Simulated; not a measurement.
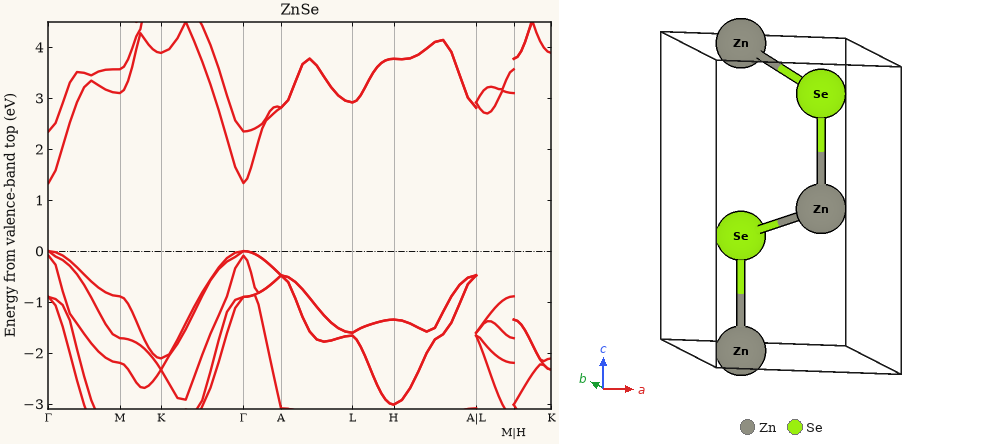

Band structure, beside the structure. Energies are counted from the top of the valence band.

System: wurtzite ZnSe, space group P6_3mc (No. 186), 4 atoms in the cell, relaxed with r2SCAN.

Space group P6_3mc (No. 186). a = 4.000 Å, b = 4.000 Å, c = 6.569 Å, α = 90.00°, β = 90.00°, γ = 120.00°
| atom | site | symmetry | x | y | z |
| --- | --- | --- | --- | --- | --- |
| Zn | 2b | 3m. | 0.3333 | 0.6667 | 0.0005 |
| Se | 2b | 3m. | 0.3333 | 0.6667 | 0.3745 |

PBE, built-in PAW set, no spin polarisation, no spin-orbit coupling, 12×12×4 k mesh, 420 eV cutoff.

Q: What does the band structure say about the gap?

A: The bands leave a gap. The gap along this path is 1.33 eV and direct: both edges lie at Γ.

Spin-orbit coupling is left out, which matters for Se. LDA, GGA and most meta-GGA functionals understate gaps. The usual form of ZnSe is zincblende.

Cost: the PBE band structure behind this (4 atoms in its input) took 27 s on 2 threads (processor not recorded). The program was a development build.
